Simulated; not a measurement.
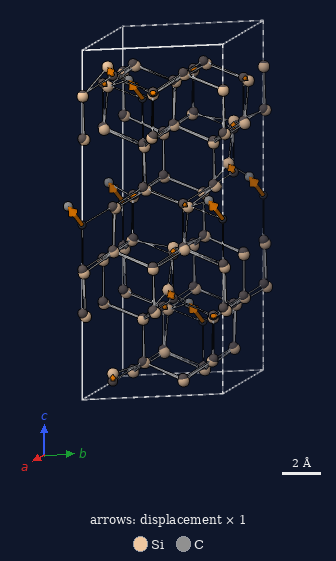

A relaxation of a defect cell of composition Si16C. The starting structure is drawn faded, the final one solid; orange arrows show the displacements, at their true length.

A ball-and-stick model of the larger cell on standard axes (3 times the calculation's cell) (origin shifted), seen slightly off an axis.

It is an interstitial C in diamond Si. The run was meant to prepare an end point of a later path (interstitial hop) calculation, from a guessed geometry; whether the relaxed structure still is that end point isn't judged here.

Method: DFT PBE, scalar-relativistic, plane waves, PAW.

The input:
```yaml
crystal:
  lattice:
    - [0.0, 5.43, 5.43]
    - [5.43, 0.0, 5.43]
    - [5.43, 5.43, 0.0]
  atoms:
    - { symbol: Si, position: [0.0, 0.0, 0.0] }
    - { symbol: Si, position: [0.125, 0.125, 0.125] }
    - { symbol: Si, position: [0.0, 0.0, 0.5] }
    - { symbol: Si, position: [0.125, 0.125, 0.625] }
    - { symbol: Si, position: [0.0, 0.5, 0.0] }
    - { symbol: Si, position: [0.125, 0.625, 0.125] }
    - { symbol: Si, position: [0.0, 0.5, 0.5] }
    - { symbol: Si, position: [0.125, 0.625, 0.625] }
    - { symbol: Si, position: [0.5, 0.0, 0.0] }
    - { symbol: Si, position: [0.625, 0.125, 0.125] }
    - { symbol: Si, position: [0.5, 0.0, 0.5] }
    - { symbol: Si, position: [0.625, 0.125, 0.625] }
    - { symbol: Si, position: [0.5, 0.5, 0.0] }
    - { symbol: Si, position: [0.625, 0.625, 0.125] }
    - { symbol: Si, position: [0.5, 0.5, 0.5] }
    - { symbol: Si, position: [0.625, 0.625, 0.625] }
    - { symbol: C, position: [0.3734061, 0.3678943, 0.874383], spin: 1.0 }
magnetization:
  spin_polarized: true
basis:
  ecutwfc: 420.0
kpoints:
  mp_grid: { grid: [2, 2, 2] }
hamiltonian:
  xc: pbe
scf:
  occupations: { method: gaussian, width: 0.02 }
  lower_state_search: "off"
relax:
  f_tol: 0.03
  max_steps: 60
  adjacent_minimum: "off"
```

Run as
```bash
dft run input.yaml --threads 2 --pin off --max-ram 5120MiB --backend cpu --events-out ev --progress --plain --runs-dir out
```

### Which element moves most?

Carbon: up to 1.54 Å, against 0.63 Å for silicon.

### What happened in the run?

After 15 geometry steps the energy has fallen by 1.586 eV per cell of the calculation. The largest force component goes from 0.54 to 0.011 eV/Å. The atom that moves furthest is C17 (1.54 Å along [3 −2 2]). Largest moves by element: C 1.54 Å, Si 0.63 Å. The cell doesn't change. Among the contacts that change: Si13–C17 2.410 → 3.923 Å, Si15–C17 2.348 → 3.514 Å, Si2–C17 2.668 → 1.770 Å, Si5–C17 2.342 → 1.835 Å. New near contacts form, among them: Si2–C17 (2.67 → 1.77 Å). Among the angles between lasting bonds that change: Si14–Si9–C17 178.8° → 131.9°, Si14–Si5–C17 178.4° → 131.9°, Si10–Si9–C17 71.7° → 110.8°. The program noted that the starting moments weren't kept. Cost: 89 s on 2 threads of Intel(R) Xeon(R) Platinum 8488C (Sapphire Rapids) (shared host), peak memory 0.82 GiB.

Limits of the set-up: the k-point mesh may be coarse for a cell with partly filled bands; the periodic images lie only 7.7 Å apart, so the values are limited by the cell's size.
